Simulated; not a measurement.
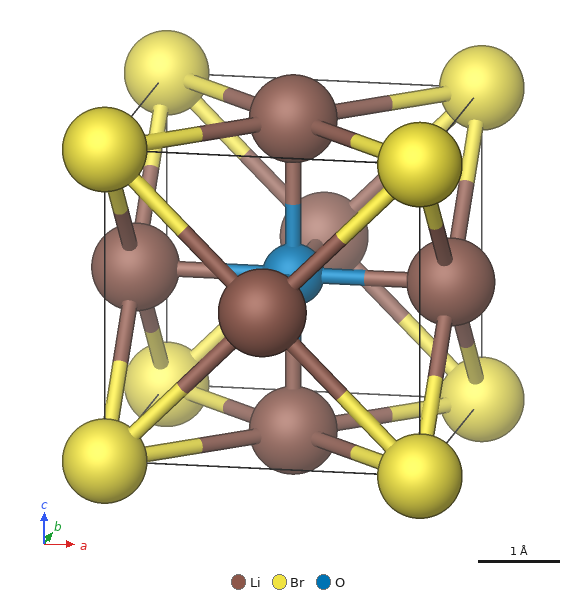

Structure drawing (ball-and-stick), viewed slightly off an axis. One conventional unit cell is outlined, and atoms on its boundary appear in each equivalent place.

Edges and angles: a = 3.986 Å, b = 3.986 Å, c = 3.986 Å, α = 90.00°, β = 90.00°, γ = 90.00°.

Pairs joined by sticks: Br–Li up to 3.22 Å, Li–O up to 2.51 Å (cut-off distances).

Work out the formula from the picture.

Answer. Li3BrO. The cell holds 3 Li, 1 Br, 1 O, counting shared atoms by their share.

Which of the 230 space groups is it?

Answer. Pm-3m (No. 221), with Li on 3c, Br on 1a and O on 1b.

Which textbook structure type do you recognise?

Answer. Cubic antiperovskite.

What is O bonded to?

Answer. Six Li in an octahedral arrangement at about 2.0 Å.

What is the dimensionality of the bonded network?

Answer. The bonds build a three-dimensional framework.

Source of the structure: a structure based on an entry of the Crystallography Open Database. Earlier steps of the study, as a rule a relaxation of our own, may have changed the cell and positions, so they can lie some per cent off the listed ones. It went into a calculation with the program.

The HSE06 single point behind this (5 atoms in its input) took 6.3 min on one thread of Intel Xeon at 2.5 GHz (Skylake/Cascade Lake), with a peak memory of 0.89 GiB. Launch command: `dft run input.yaml --threads 1 --pin off --max-ram 2560MiB --backend cpu --events-out ev --progress --plain --runs-dir out`. The host was shared, so the time is rough. The program was a development build.
